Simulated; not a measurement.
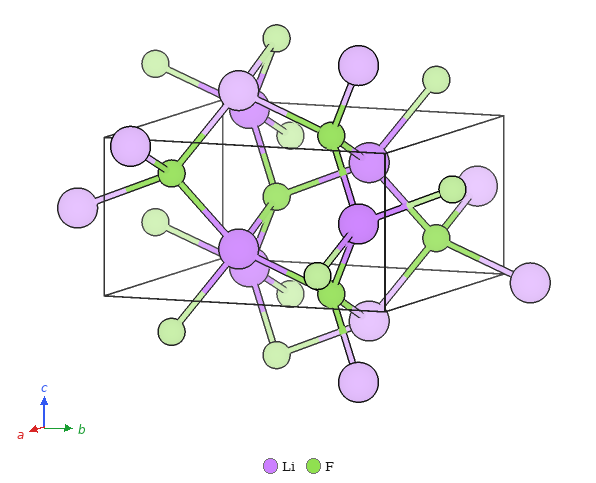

We look at a ball-and-stick model of the crystal slightly off an axis. The wireframe shows the conventional unit cell. Atoms of adjacent cells appear where they bond to atoms in the box, in fainter colours. Cell: a = 5.38 Å, b = 5.38 Å, c = 2.82 Å, α = 90.00°, β = 90.00°, γ = 90.00°.

The cell started as a structure type filled with these elements by a generator (whether the compound takes this form wasn't checked). Earlier steps of the study may have refined or changed the cell and positions. It was run through an electronic-structure code as a DFT input.

Question: Summary of the structure:

Answer: It has the composition LiF. The structure has P4_32_12 (No. 96) symmetry and a primitive tetragonal lattice. The cell has 8 atoms, namely 4 Li, 4 F. The neighbours of Li are four F at about 1.9 Å. F bonds to four Li at about 1.9 Å. The bonds build a three-dimensional framework.

Calculation details: unnamed code, DFT LDA, scalar-relativistic, plane waves, PAW; E_cut = 420 eV, k-grid 4×4×8, Gaussian smearing of 0.02 eV, no spin polarisation.

Question: Is it conducting or gapped at this level?

Answer: An insulator at this level, with a gap of 7.07 eV, indirect.

Question: Predict the Bader charges.

Answer: Li +0.90 e; F -0.90 e.

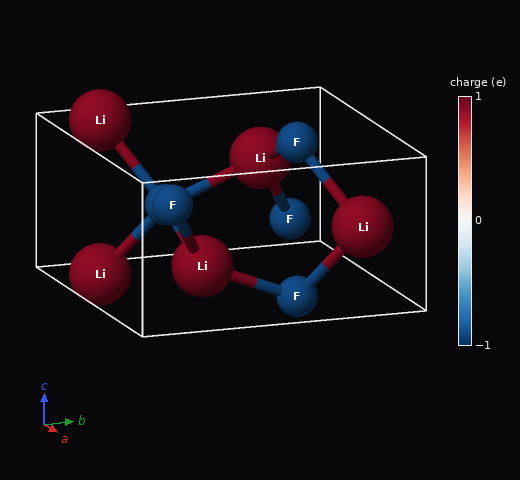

The atoms coloured by those charges. The run's cell of 8 atoms is drawn.

Question: Is this an equilibrium geometry for the method given?

Answer: No. The largest force is 0.04 eV/Å, on F. The pressure is -5.9 GPa, so the cell would contract.

Cost: the LDA single point behind this (8 atoms in its input) took 3.5 min (wall time) on one thread of Intel Xeon at 2.5 GHz (Skylake/Cascade Lake), with a peak memory of 0.47 GiB. The command was `dft run input.yaml --threads 1 --pin off --max-ram 2560MiB --backend cpu --events-out ev --progress --plain --runs-dir out`. The host was shared with other jobs. The program was a development build.
